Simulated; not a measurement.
System: Cs₃Sb, space group Fm-3m, 4 atoms in the primitive cell, relaxed with r2SCAN; cubic a = 9.215 Å. Starting point: PBE, built-in PAW set, no spin polarisation, no spin-orbit coupling, 2×2×2 k mesh, 420 eV cutoff, fixed occupations. Many-body step: G0W0 with empty bands 317, screening cutoff 80 eV and frequency treatment contour deformation.

In PBE the smallest gap over these k points is 0.69 eV, with direct gaps of 1.09 eV at Γ, 1.11 eV at X and 2.72 eV at L.

**What does G0W0 give?**

Over the k points that were corrected, the smallest gap goes from 0.69 eV in PBE (X to Γ) to 1.21 eV in G0W0 (X to Γ), a change of +0.52 eV (+76 %). Counted from the valence top, the lowest empty level moves by +0.52 eV at Γ, +0.52 eV at X and +0.58 eV at L: a spread of 0.06 eV on a mean of 0.54 eV, so one scissor shift describes this level well. The quasiparticle weight (renormalisation factor) lies between 0.69 and 0.73 for the top filled and first empty levels.

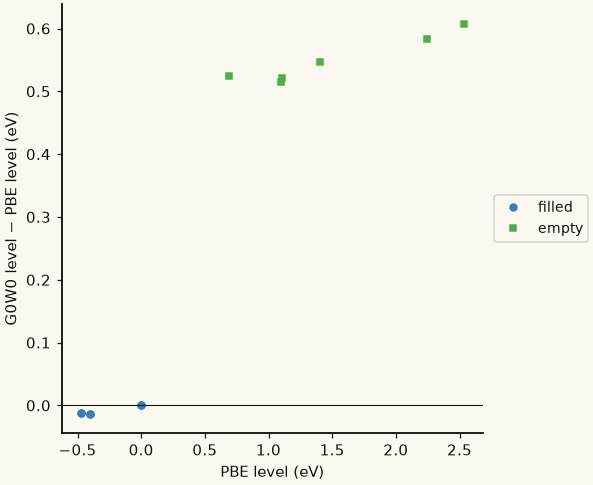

Change of each level from PBE to G0W0 against its PBE energy, both sets counted from their own valence top.

| k point | PBE direct gap (eV) | G0W0 direct gap (eV) |
| --- | --- | --- |
| Γ | 1.09 | 1.63 |
| X | 1.11 | 1.63 |
| L | 2.72 | 3.32 |

The k mesh is coarse (spacing up to 0.59 Å⁻¹), so the values aren't converged. The GW screening of so narrow a gap isn't settled on this k mesh. Spin-orbit coupling is left out, which matters for Cs and Sb. The cell was built by a generator and needn't be a form met in nature. Bands, cutoffs and mesh are finite, so these values aren't at the basis limit.

Run time: the run behind this (4 atoms in its input) took 53 s on 2 threads (processor not recorded). Command: `dft run input.yaml --threads 2 --pin off --max-ram 3686MiB --backend cpu --events-out ev --progress --plain --runs-dir out`. The program was a development build.
